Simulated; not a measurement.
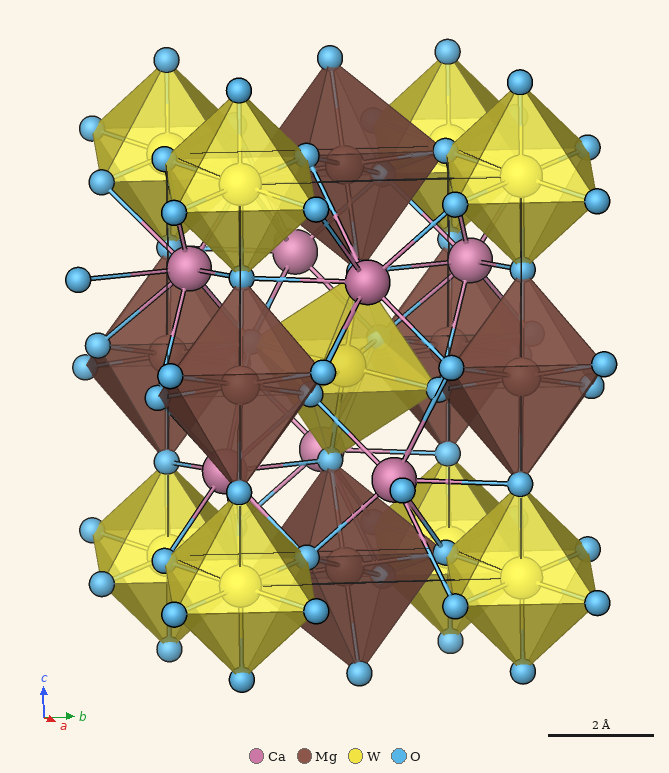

Polyhedral drawing of the structure, looking slightly off an axis. Thin lines show the unit cell, with boundary atoms drawn in all their periodic places. Some atoms of the next cells are drawn as well.

Size of the cell: a = 5.42 Å, b = 5.55 Å, c = 7.71 Å, α = 90.00°, β = 90.09°, γ = 90.00°.

Bonds shown: Ca–O up to 2.96 Å, Mg–O up to 2.61 Å, O–W up to 2.43 Å (cut-off distances).

The composition is Ca$_{2}$MgWO$_{6}$.

Question: What is W bonded to?

Answer: Each W has six O in an octahedral arrangement at about 1.9 Å.

Question: How many neighbours does Mg have, and of what kind?

Answer: Each Mg has six O in an octahedral arrangement at about 2.1 Å.

Question: Identify the polyhedra and their connectivity.

Answer: The polyhedra are MgO6 octahedra and WO6 octahedra; they share corners.

The structure was taken from a measured structure from the Crystallography Open Database. The cell was then strained or its atoms displaced on purpose. It went into a calculation with the program.

At this level of theory the cell isn't at rest (force components up to 1.1 eV/Å), so its distances can differ from those at equilibrium, the more so the softer the solid.

The run behind this (20 atoms in its input) took 2.1 min (wall time) on one thread of AMD EPYC 7R43 (Zen 3), with a peak memory of 0.87 GiB. Launch command: `dft run input.yaml --threads 1 --pin off --max-ram 3072MiB --backend cpu --events-out ev --progress --plain --runs-dir out`. The host was shared, and the program was a development build.
